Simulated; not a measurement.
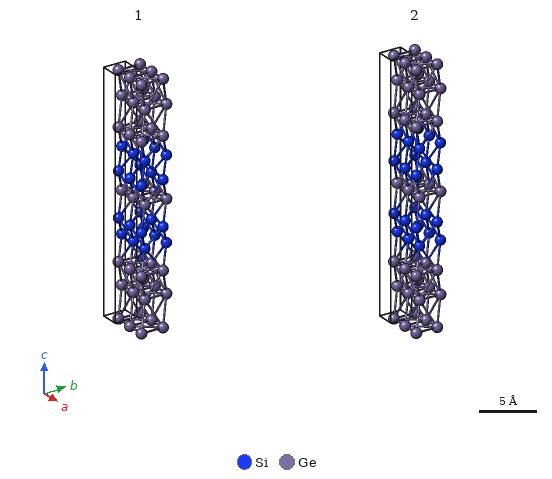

Two geometries of solid Si₂Ge₃ (a generated structure, set up in P-6m2), drawn at one scale. One is the start of a relaxation, the other its converged end. The picture is a ball-and-stick view of the cell of the calculation, repeated 3 × 2 × 1 with one cell outlined, seen slightly off an axis.

Computed with an electronic-structure code, DFT PBE, scalar-relativistic, plane waves, PAW. Set-up: plane-wave cutoff 420 eV; k-point mesh 12 × 12 × 2; occupations gaussian; smearing width 0.1 eV; no spin polarisation; cell and atoms relaxed; force threshold 0.01 eV/Å; at most 80 steps.

### Which of the two is the end point?

Structure 2 is the relaxed one. The energy falls by 23.1 meV per atom in 8 accepted moves (12 points after the start). The largest force component goes from 0.23 to 0.0032 eV/Å. The pressure goes from 0.81 to 0.00 GPa. The line search rejected the trial steps at points 3, 8 of the run, counted from 0. The SCF was repeated twice at an unchanged geometry on a basis and grid sized afresh for the cell, which shifted the energy by 0.1 meV per atom at most. The largest moves relative to the cell, 0.29 Å, are those of Ge atoms. Largest moves by element: Ge 0.29 Å, Si 0.21 Å. The volume changes by −0.8 %, with a = b 2.992 → 2.898 Å (−3.1 %), c 22.825 → 24.133 Å (+5.7 %). Some distances before and after: Ge–Si 2.762 → 2.935 Å, Ge–Si 2.764 → 2.890 Å, Ge–Ge 3.213 → 3.102 Å, Si–Si 2.544 → 2.651 Å. Among the angles between lasting bonds that change: Si–Si–Ge 98.6° → 105.5°, Si–Si–Si 72.0° → 66.2°, Ge–Si–Ge 65.5° → 60.2°. The space group stays P-6m2 (No. 187).

Time and hardware: the PBE cell relaxation behind this (10 atoms in its input) took 9.3 min of wall time on one thread of Intel Xeon at 2.7 GHz, with a peak memory of 0.61 GiB. Command: `dft run input.yaml --threads 1 --pin off --max-ram 2560MiB --backend cpu --events-out ev --progress --plain --runs-dir out`. The host was shared, so the time is rough. The program was a development build.
